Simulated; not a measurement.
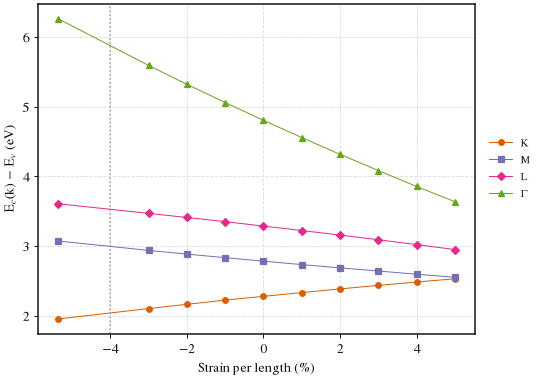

Lowest conduction level at each named k point, counted from the valence-band top at Γ. The names follow the standardised cell of this lattice; in reduced coordinates of the cell that was run, K is (0.333, 0.333, 0), M is (0.5, 0, 0) and L is (0.5, 0, 0.5). One run is left out (dotted line).

System: wurtzite SiC, space group P6_3mc, 4 atoms in the cell, relaxed with r2SCAN; unstrained, a = 3.075 Å, c = 5.048 Å (hexagonal axes). All lengths are scaled by the strain listed, and the atoms are relaxed again with r2SCAN. Points keep the names and reduced coordinates of the unstrained primitive cell. Computed with an electronic-structure code: PBE, built-in PAW set, no spin polarisation, no spin-orbit coupling, 12×12×6 k mesh, 420 eV cutoff, Fermi-Dirac smearing of 0.02 eV.

| strain | K (eV) | M (eV) | L (eV) | Γ (eV) |
| --- | --- | --- | --- | --- |
| −5.36 % | 1.95 | 3.07 | 3.61 | 6.26 |
| −3 % | 2.10 | 2.94 | 3.47 | 5.59 |
| −2 % | 2.16 | 2.88 | 3.41 | 5.32 |
| −1 % | 2.22 | 2.83 | 3.35 | 5.06 |
| 0 % | 2.28 | 2.78 | 3.29 | 4.80 |
| +1 % | 2.33 | 2.73 | 3.22 | 4.56 |
| +2 % | 2.38 | 2.69 | 3.16 | 4.32 |
| +3 % | 2.43 | 2.64 | 3.09 | 4.08 |
| +4 % | 2.48 | 2.59 | 3.02 | 3.85 |
| +5 % | 2.53 | 2.55 | 2.95 | 3.63 |

What does the missing run, at −4 %, give?

Answer. Fits through the other points give 2.04 eV at K, 2.99 eV at M, 3.53 eV at L and 5.87 eV at Γ (parabolas). The run itself gives 2.04, 2.99, 3.53 and 5.87 eV, within 0.01 eV of the estimates.

LDA, GGA and most meta-GGA functionals understate gaps. The cell was built by a generator and needn't be a form met in nature.

Cost: 11 timed runs behind this (PBE single point; inputs of 4 atoms) took 1.4 to 5.2 s of wall time each (median 1.9 s), on 2 to 4 threads of various AMD EPYC and Arm Neoverse processors (where recorded). Launch command of the longest: `dft run input.yaml --threads 2 --pin off --max-ram 2211MiB --backend cpu --events-out ev --progress --plain --runs-dir out`. Some hosts were shared, and the program was a development build.
